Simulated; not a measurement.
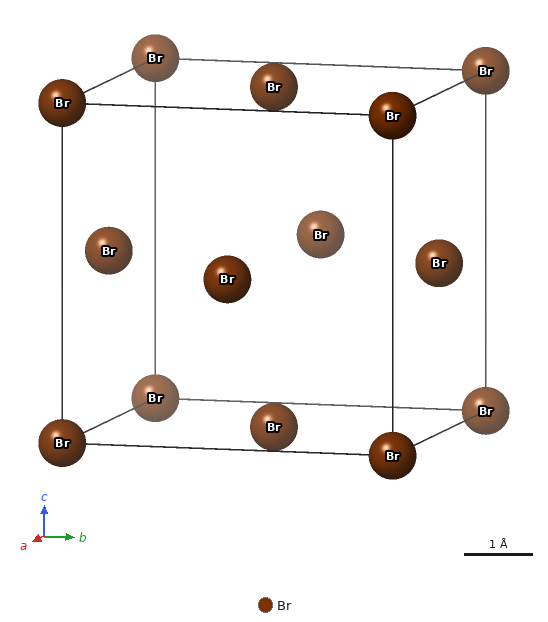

Fig. 1: The input geometry (ball-and-stick view of the cell 4 times as large as that of the calculation, set on its symmetry axes, seen slightly off an axis).

Density-of-states calculation of Br

The run: density-of-states calculation of Br (1 atom in the cell). Method and program: DFT with HSE06, PAW plane waves, spin–orbit coupling (unnamed code).

The structure is a generated one, with these elements put on the sites of a known structure type; it need not be a known phase.

Output:
```
Warning: output.stress: scf.convergence.dr2_threshold = 1e-7 eV (the SCF's general default) is looser than the 1e-10 eV advised for a printed stress (1e-10 eV for each atom of the cell: 1). What an SCF threshold leaves in a stress goes as its square root, and in the free energy as the threshold itself, and one threshold admits the most on a small cell: of the crystals measured, under no hybrid functional and no lock of the moments, on runs that ended without the residual-converged pass, on stresses that held no estimate of that error, the worst erred by over 100 MPa in a component at 1e-7 eV an atom and by under 5 at 1e-10. Set scf.convergence.dr2_threshold to 1e-10 eV or tighter. The threshold is an SCF's pass mark: one that does not reach it within its budget of iterations ends unconverged, or closes short of it on a stop that the run arms, and scf.convergence.dr2_threshold's page says what that costs each kind of run
Warning: output.stress: scf.exx.energy_threshold = 1e-6 eV is looser than the 1e-8 eV advised for a stress under a hybrid functional (1e-8 eV for each atom of the cell: 1). Every SCF of the exchange loop can meet its threshold on dr2 while the loop round them stops early: no threshold on dr2 bounds what that leaves in the stress. Set scf.exx.energy_threshold to 1e-8 eV or tighter. The threshold is the loop's pass mark: a loop that does not reach it within its budget of cycles ends unconverged, and scf.exx.energy_threshold's page has the law
Engine: dft, aarch64-unknown-linux-gnu
Pseudopotentials: kind: paw_fr
Pseudopotential: Br, paw_fr, valence charge 7, recommended cutoff 420 eV (normal), Br.paw#standard-fr
Functional definition: HSE06
  parameter a = 0.25
  parameter omega = 0.11/bohr
  exchange = pbe_x - a*pbe_x_sr(omega) + a*exact_x_sr(omega)
  correlation = pbe_c
non-collinear run that drives no moment, with spin-orbit: no starting moment large enough to seed its density (crystal.atoms[].spin), no starting occupations that ask for one, no magnetisation constraint and no magnetic field, so the semilocal B_xc is pinned to zero
Crystal: 1 atoms, lattice volume = 32.335 Å³
Basis set: ecut = 420 eV, 609 PW (Γ), exchange–correlation on 48×48×48 points (8 copies of the dense FFT grid, shifted against one another)
Bands: 16, of which v1, the nominal top of the filled ones, is band 7 counted from 1 (6 counted from 0)
Symmetry: 48 space group operations + 48 with time reversal
Magnetic group: BNS 225.117 (UNI 1619), of the structure as read, at distance tolerance 3.2e-5 Å
k-points: 8 of 64
Projection manifold: j_resolved (fully-relativistic pseudo-atomic orbitals)
Non-local potential: Br, projectors of the file, l = 0: 2, l = 1: 4, l = 2: 4
PAW form: soft (Blöchl's): semilocal exchange-correlation on the pseudo side does not see the compensation charge
PAW frozen core: Br, regenerated for the run's functional, and the local potential with it (the file was generated under x = pbe(κ = 0.804, μ = 0.2195149727645171), c = pbe(β = 0.06672455060314922))
PAW one-centre angular grid: Br, 110 points (default); XC on 64 Gauss nodes
Initial density: superposition of atomic densities (chi_scale 0.1, normalization cell)
Initial wavefunctions: pseudopotential atomic-orbital guess
Functional: x = pbe(κ = 0.804, μ = 0.2195149727645171), c = pbe(β = 0.06672455060314922), warm-up for x = pbe(κ = 0.804, μ = 0.2195149727645171) + 0.25 (exact − pbe) at short range (hse, ω = 0.20786987370883472 Å⁻¹), c = pbe(β = 0.06672455060314922); HSE06 as pw.x's `hse` composes it (authors' and Libxc's form: `xc: wpbeh`)
iter 1 solved again at ethr=1.89e-4 eV; its pass at ethr=1.00e-1 eV (dr2=1.32e-2 eV) is discarded
SCF iter   1: F=—  HF=-2782.944523 eV  |F-HF|=—  |Δ(HF+E_count)|=         —  Δρ=5.18e-3  dr2=1.29e-2  dr2_m=0.00e0 (ungated)  ethr=1.89e-4  |M|=0.00e0 ∫|m|=0.00e0 μB  |m|>n=0.0e0 m-floor=0.0e0 τ_xc=0.0e0  β_m=0.30  ⟨swp⟩=7.1  Hψ=912  notcnv=2
preconditioner: auto → none  [metal: Δε(μ)=0.108 eV  Ē_g=15.055 eV  σ=0.100 eV  W_gap=0.26  n_scr=0 (ndim 8)  ℏωp=17.3 eV  f_vac=0.000  D(μ)=2.37/eV (n_scr^D=26)]
SCF iter   2: F=—  HF=-2782.941588 eV  |F-HF|=—  |Δ(HF+E_count)|=   2.93e-3  Δρ=2.84e-3  dr2=3.91e-3  dr2_m=0.00e0 (ungated)  ethr=1.85e-4  |M|=0.00e0 ∫|m|=0.00e0 μB  |m|>n=0.0e0 m-floor=0.0e0 τ_xc=0.0e0  β_m=0.48  ⟨swp⟩=2.0  Hψ=194  notcnv=0
iter 3 solved again at ethr=6.26e-7 eV; its pass at ethr=5.58e-5 eV (dr2=4.38e-5 eV) is discarded
SCF iter   3: F=—  HF=-2782.940890 eV  |F-HF|=—  |Δ(HF+E_count)|=   6.99e-4  Δρ=5.27e-4  dr2=4.60e-5  dr2_m=0.00e0 (ungated)  ethr=6.26e-7  |M|=0.00e0 ∫|m|=0.00e0 μB  |m|>n=0.0e0 m-floor=0.0e0 τ_xc=0.0e0  β_m=0.74  ⟨swp⟩=3.1  Hψ=452  notcnv=0
SCF iter   4: F=—  HF=-2782.940940 eV  |F-HF|=—  |Δ(HF+E_count)|=   5.06e-5  Δρ=1.71e-4  dr2=1.05e-5  dr2_m=0.00e0 (ungated)  ethr=6.26e-7  |M|=0.00e0 ∫|m|=0.00e0 μB  |m|>n=0.0e0 m-floor=0.0e0 τ_xc=0.0e0  β_m=0.67  ⟨swp⟩=2.9  Hψ=232  notcnv=0
SCF iter   5: F=—  HF=-2782.940937 eV  |F-HF|=—  |Δ(HF+E_count)|=   3.65e-6  Δρ=4.27e-5  dr2=3.62e-7  dr2_m=0.00e0 (ungated)  ethr=1.50e-7  |M|=0.00e0 ∫|m|=0.00e0 μB  |m|>n=0.0e0 m-floor=0.0e0 τ_xc=0.0e0  β_m=0.84  ⟨swp⟩=2.4  Hψ=206  notcnv=0
SCF iter   6: F=—  HF=-2782.940937 eV  |F-HF|=—  |Δ(HF+E_count)|=   7.42e-8  Δρ=1.12e-5  dr2=2.34e-8  dr2_m=0.00e0 (ungated)  ethr=5.17e-9  |M|=0.00e0 ∫|m|=0.00e0 μB  |m|>n=0.0e0 m-floor=0.0e0 τ_xc=0.0e0  β_m=0.76  ⟨swp⟩=3.0  Hψ=254  notcnv=0
SCF iter   7: F=—  HF=-2782.940937 eV  |F-HF|=—  |Δ(HF+E_count)|=   6.64e-9  Δρ=2.49e-6  dr2=1.13e-9  dr2_m=0.00e0 (ungated)  ethr=3.34e-10  |M|=0.00e0 ∫|m|=0.00e0 μB  |m|>n=0.0e0 m-floor=0.0e0 τ_xc=0.0e0  β_m=0.88  ⟨swp⟩=2.1  Hψ=196  notcnv=0
SCF iter   8: F=-2782.940937 eV  HF=-2782.940937 eV  |F-HF|=4.55e-13  |Δ(HF+E_count)|=  1.86e-10  Δρ=1.48e-7  dr2=3.04e-12  dr2_m=0.00e0 (ungated)  ethr=1.61e-11  |M|=0.00e0 ∫|m|=0.00e0 μB  |m|>n=0.0e0 m-floor=0.0e0 τ_xc=0.0e0  ⟨swp⟩=3.0  Hψ=238  notcnv=0
SCF 1 converged in 8 iterations: F = -2782.940937 eV  dr2 = 3.04e-12
  greatest PAW one-centre occupation: 0.927 electrons in one spin orbital (limit 2), on the Br atom at site 0 (counted from 0), in its partial waves of l = 0
Projection manifold: j_resolved (fully-relativistic pseudo-atomic orbitals)
Initial density: handed on by an earlier stage of this run
Initial wavefunctions: those handed on with the density
Functional: x = pbe(κ = 0.804, μ = 0.2195149727645171) + 0.25 (exact − pbe) at short range (hse, ω = 0.20786987370883472 Å⁻¹), c = pbe(β = 0.06672455060314922); HSE06 as pw.x's `hse` composes it (authors' and Libxc's form: `xc: wpbeh`)
Exchange kernel: α = 0.2500, screened, ω = 0.2079 Å⁻¹, Wigner–Seitz truncation, v(0) = 1005.9185 eV·Å³, q-mesh 4×4×4, nearest image of the exchange supercell L = 14.30 Å, pair-density grid 15×15×15, without the augmentation charges, whose exchange is taken in its separable form by FFT convolution over the k-point mesh (sized by the pseudopotential files, 20×20×20 at the most), smooth part of the exact exchange by density-matrix convolution
Frozen-core exchange: fock
iter 1 solved again at ethr=3.12e-5 eV; its pass at ethr=1.00e-1 eV (dr2=2.18e-3 eV) is discarded
SCF iter   1: F=—  HF=-2783.222110 eV  |F-HF|=—  |Δ(HF+E_count)|=         —  Δρ=3.29e-3  dr2=3.09e-3  dr2_m=0.00e0 (ungated)  ethr=3.12e-5  |M|=0.00e0 ∫|m|=0.00e0 μB  |m|>n=0.0e0 m-floor=0.0e0 τ_xc=0.0e0  β_m=0.30  ⟨swp⟩=4.4  Hψ=652  notcnv=0
preconditioner: auto → none  [metal: Δε(μ)=0.004 eV  Ē_g=16.617 eV  σ=0.100 eV  W_gap=0.01  n_scr=0 (ndim 8)  ℏωp=17.3 eV  f_vac=0.000  D(μ)=2.06/eV (n_scr^D=14)]
SCF iter   2: F=—  HF=-2783.221041 eV  |F-HF|=—  |Δ(HF+E_count)|=   1.07e-3  Δρ=2.04e-3  dr2=1.16e-3  dr2_m=0.00e0 (ungated)  ethr=3.12e-5  |M|=0.00e0 ∫|m|=0.00e0 μB  |m|>n=0.0e0 m-floor=0.0e0 τ_xc=0.0e0  β_m=0.49  ⟨swp⟩=2.0  Hψ=188  notcnv=0
SCF iter   3: F=—  HF=-2783.220583 eV  |F-HF|=—  |Δ(HF+E_count)|=   4.59e-4  Δρ=3.45e-4  dr2=7.13e-4  dr2_m=0.00e0 (ungated)  ethr=1.26e-5  |M|=0.00e0 ∫|m|=0.00e0 μB  |m|>n=0.0e0 m-floor=0.0e0 τ_xc=0.0e0  β_m=0.64  ⟨swp⟩=3.0  Hψ=232  notcnv=0
Mixer restart at iter 3: flushing history
SCF iter   4: F=—  HF=-2783.222791 eV  |F-HF|=—  |Δ(HF+E_count)|=   2.21e-3  Δρ=1.42e-4  dr2=1.70e-4  dr2_m=0.00e0 (ungated)  ethr=2.26e-7  |M|=0.00e0 ∫|m|=0.00e0 μB  |m|>n=0.0e0 m-floor=0.0e0 τ_xc=0.0e0  β_m=0.64  ⟨swp⟩=3.9  Hψ=274  notcnv=0
SCF iter   5: F=—  HF=-2783.223242 eV  |F-HF|=—  |Δ(HF+E_count)|=   4.50e-4  Δρ=6.50e-5  dr2=4.06e-5  dr2_m=0.00e0 (ungated)  ethr=5.17e-8  |M|=0.00e0 ∫|m|=0.00e0 μB  |m|>n=0.0e0 m-floor=0.0e0 τ_xc=0.0e0  β_m=0.82  ⟨swp⟩=3.1  Hψ=296  notcnv=0
SCF iter   6: F=-2783.223378 eV  HF=-2783.223378 eV  |F-HF|=9.62e-8  |Δ(HF+E_count)|=   1.37e-4  Δρ=1.83e-5  dr2=2.36e-7  dr2_m=0.00e0 (ungated)  ethr=2.32e-8  |M|=0.00e0 ∫|m|=0.00e0 μB  |m|>n=0.0e0 m-floor=0.0e0 τ_xc=0.0e0  ⟨swp⟩=3.9  Hψ=274  notcnv=0  defer=2
SCF 2 stopped early in 6 iterations: F = -2783.223378 eV  dr2 = 2.36e-7
  greatest PAW one-centre occupation: 0.928 electrons in one spin orbital (limit 2), on the Br atom at site 0 (counted from 0), in its partial waves of l = 0
hybrid outer 1: dexx = +5.192e-3 eV, tail = 5.89e-6 eV
Projection manifold: j_resolved (fully-relativistic pseudo-atomic orbitals)
Exchange kernel: α = 0.2500, screened, ω = 0.2079 Å⁻¹, Wigner–Seitz truncation, v(0) = 1005.9185 eV·Å³, q-mesh 4×4×4, nearest image of the exchange supercell L = 14.30 Å, pair-density grid 15×15×15, without the augmentation charges, whose exchange is taken in its separable form by FFT convolution over the k-point mesh (sized by the pseudopotential files, 20×20×20 at the most), smooth part of the exact exchange by density-matrix convolution
Frozen-core exchange: fock
SCF iter   1: F=—  HF=-2783.223615 eV  |F-HF|=—  |Δ(HF+E_count)|=         —  Δρ=3.30e-5  dr2=1.67e-7  dr2_m=0.00e0 (ungated)  ethr=4.20e-7  |M|=0.00e0 ∫|m|=0.00e0 μB  |m|>n=0.0e0 m-floor=0.0e0 τ_xc=0.0e0  β_m=0.30  ⟨swp⟩=4.8  Hψ=404  notcnv=0
preconditioner: auto → none  [metal: Δε(μ)=0.180 eV  Ē_g=16.592 eV  σ=0.100 eV  W_gap=0.41  n_scr=0 (ndim 8)  ℏωp=17.3 eV  f_vac=0.000  D(μ)=2.00/eV (n_scr^D=14)]
SCF iter   2: F=—  HF=-2783.223615 eV  |F-HF|=—  |Δ(HF+E_count)|=   1.50e-7  Δρ=2.32e-5  dr2=6.45e-8  dr2_m=0.00e0 (ungated)  ethr=1.59e-9  |M|=0.00e0 ∫|m|=0.00e0 μB  |m|>n=0.0e0 m-floor=0.0e0 τ_xc=0.0e0  β_m=0.50  ⟨swp⟩=3.1  Hψ=212  notcnv=0  defer=2
SCF iter   3: F=-2783.223615 eV  HF=-2783.223615 eV  |F-HF|=9.93e-10  |Δ(HF+E_count)|=   3.61e-8  Δρ=5.41e-6  dr2=4.33e-9  dr2_m=0.00e0 (ungated)  ethr=7.36e-10  |M|=0.00e0 ∫|m|=0.00e0 μB  |m|>n=0.0e0 m-floor=0.0e0 τ_xc=0.0e0  ⟨swp⟩=2.9  Hψ=212  notcnv=0  defer=2
SCF 3 converged in 3 iterations: F = -2783.223615 eV  dr2 = 4.33e-9
  Residual-converged pass: ⟨swp⟩=3.2  Hψ=236  notcnv=0  max |occ|·‖R‖ = 2.4e-6 eV (tolerance 2.4e-6 eV)  dr2=4.36e-9  dr2_m=0.00e0 (ungated)  dr2_onsite=2.97e-10  max |Δocc| = 5.1e-11
  greatest PAW one-centre occupation: 0.929 electrons in one spin orbital (limit 2), on the Br atom at site 0 (counted from 0), in its partial waves of l = 0
```

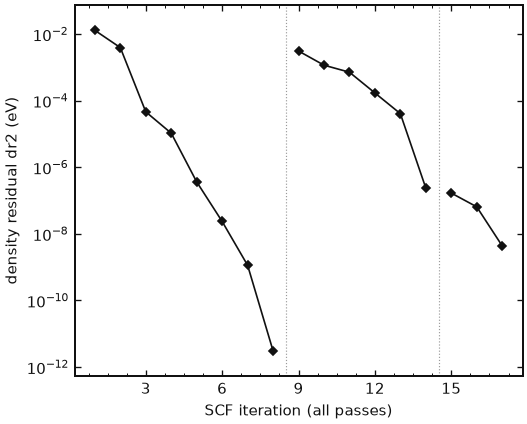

Fig. 2: Convergence of the self-consistent field: density residual dr2 against the SCF iteration. The run starts with a semilocal functional; after that each stretch between dotted lines is one SCF of the hybrid functional between two exact rebuilds of the exchange operator by the outer loop. Early passes are stopped at a loose threshold. The passes take 8, 6 and 3 iterations.

```
hybrid outer 2: dexx = +5.007e-7 eV, tail = 1.19e-8 eV, Δε = 2.81e-3 eV (about 1.29e-4 eV left of the loop's levels)
hybrid SCF converged: 2 outer / 9 inner (+8 warm-up), last move |dexx| = 5.01e-7 eV, tail = 1.19e-8 eV
Magnetization: |M| = 0.0000 μB,  M = (+0.0000, +0.0000, +0.0000) μB
Absolute magnetization: 0.0000 μB (∫|m|)
  site 0: m = (+0.0000, +0.0000, +0.0000) μB, |m| = 0.0000 μB  (R = 1.48 Å)
Free energy (F): -2783.223615 eV
Frozen-core exchange: fock
Harris-Foulkes:  -2783.223615 eV  (|F-HF|=9.93e-10)
Internal energy: -2783.162019 eV  (E = F + TS)
E sigma→0 (E₀):  -2783.192817 eV
Entropy (-TS):   -0.061596 eV (-61.596 meV/atom)
Fermi energy:    1.146413 eV
--- Per-component energies (eV) ---
  E_band       = -30.197672
  E_kinetic    = 129.036961
  E_local      = -195.794006  (includes V_loc(G=0)·N_el)
  E_nonlocal   = 69.388009
  E_hartree    = 43.058584
  E_xc         = -205.682968
  E_vxc        = -79.905933  (∫ρ·V_xc dr)
  E_exx        = -12.190524  (= α·E_x^exact, valence–valence)
  E_paw        = -2290.776328  (= ΣΔE_a)
  E_vpaw       = -14.658286  (= ΣTr[D̂ρ^β])
  E_aug_tail   = 0.000000  (compensation charges beyond the density's cutoff)
  E_ewald      = -319.840797
  E_core_change = -0.360951  (= ΣΔE_core)
  E_smearing   = -0.061596  (= −TS)
  E_closure    = 0.000001  (closes the sum)
  Σ components = -2783.223615   (vs F -2783.223615, Δ=4.55e-13)
--- Forces (eV/Å), atoms counted from 1 ---
  atom   1  Br    -0.00000000     0.00000000    -0.00000000
  max |Σ_I F_I| component: 5.92e-30 eV/Å
--- Stress (GPa, compression-positive) ---
       -4.218811       0.000000       0.000000
        0.000000      -4.218811      -0.000000
        0.000000       0.000000      -4.218811
  P = ⅓ Tr σ = -4.2188 GPa (-42.188 kbar)
--- Band table (eV; the first three rows and the last of 8) ---
  k-point 0: bands = ["-14.6206", "-14.6206", "1.0120", "1.0120", "2.1667", "2.1667", "2.1667", "2.1667", "9.0597", "9.0597", "14.6440", "14.6440", "14.6440", "14.6440", "14.6889", "14.6889"]
  k-point 1: bands = ["-14.1857", "-14.1857", "-0.8508", "-0.8508", "1.1925", "1.1925", "1.8502", "1.8502", "10.6720", "10.6720", "14.0311", "14.0311", "14.8975", "14.8975", "14.9479", "14.9479"]
  k-point 2: bands = ["-13.6805", "-13.6805", "-2.7042", "-2.7042", "0.8557", "0.8557", "1.5622", "1.5622", "10.3376", "10.3376", "14.0568", "14.0568", "14.0990", "14.0990", "15.7871", "15.7871"]
  k-point 7: bands = ["-13.3525", "-13.3525", "-1.5880", "-1.5880", "-1.0612", "-1.0612", "-0.1230", "-0.1230", "11.2708", "11.2708", "13.8336", "13.8336", "13.9423", "13.9423", "15.6344", "15.6344"]
--- Löwdin populations: 1 site ---
  site symbol       q [e]
     0     Br      6.9898
  spilling = 0.001463 (of n_electrons = 7.000000)
--- Bader charges: 1 site ---
  site symbol  charge [e]  shift [e]  m_x [muB]  m_y [muB]  m_z [muB]
     0     Br      0.0000     0.0000     0.0000     0.0000     0.0000
  estimated error of the sums over rays = 3.8e-7 e
```

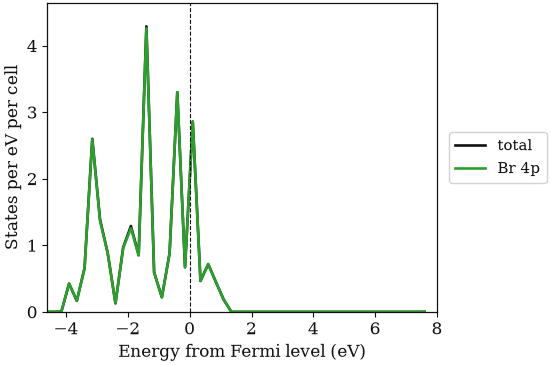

Fig. 3: Density of states (projected on Löwdin-orthogonalised atomic shells), with energies from the Fermi level. There are states at the Fermi level: a metal at this level of theory.

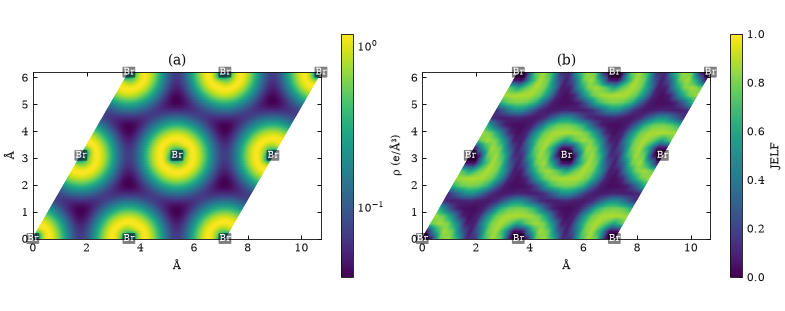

Fig. 4: (a) valence pseudo-density; (b) current-corrected electron localisation function on the plane of lattice vectors 2 and 3 of the input at fractional height 0.000 along vector 1, 2 × 2 cells, interpolated from points about 0.3 Å apart. The plane passes within 0.2 Å of Br sites. The density in this plane falls to 0.04 e/Å³ at its lowest. The fields are smooth PAW fields, not the true ones close to the nuclei.

The run was set up as follows.

Input:
```yaml
crystal:
  lattice:
    - [0.0, 2.528601, 2.528601]
    - [2.528601, 0.0, 2.528601]
    - [2.528601, 2.528601, 0.0]
  atoms:
    - { symbol: Br, position: [0.0, 0.0, 0.0] }
kpoints:
  mp_grid: { grid: [4, 4, 4], shift: [0, 0, 0] }
magnetization:
  noncollinear: true
  spin_orbit: true
scf:
  occupations: { method: fermi_dirac }
hamiltonian:
  pseudopotentials: { kind: paw_fr }
  xc: hse06
basis:
  ecutwfc: 420
  fft_grid_basis: typed
output:
  forces: true
  stress: true
  eigenvalues: true
  bader: true
  populations: true
  elf: true
  write_potential: true
  volumetric_format: npy
  dos:
    e_range: [-12, 8]
    de: 0.05
    projected: { site_lists: { Br: [Br] } }
    method: { smearing: { sigma: 0.1, scheme: gaussian } }
```

Summary:

| quantity | value |
| --- | --- |
| outcome | converged |
| space group (tolerance 0.01 Å) | Fm-3m (225) |
| electrons treated | 7 |
| free energy | −2783.2236 eV |
| Fermi energy | 1.146 eV |
| net moment of the cell | 0.00 μB |
| integrated absolute moment | 0.00 μB |
| pressure | −4.22 GPa |
| electronic character | metal |
| largest force (length of the vector) | under 0.001 eV/Å |
| hardware | 2 threads of an Arm (aarch64) CPU, shared host |
| wall time | 12 s (CPU time 22 s) |
| peak memory | 0.46 GiB |

Notes:

Warnings of the run: the exchange loop's threshold is looser than advised for the stress; the SCF threshold is looser than advised for the printed stress. The k-point mesh may be coarse for a cell of this size, so the results may not be converged.
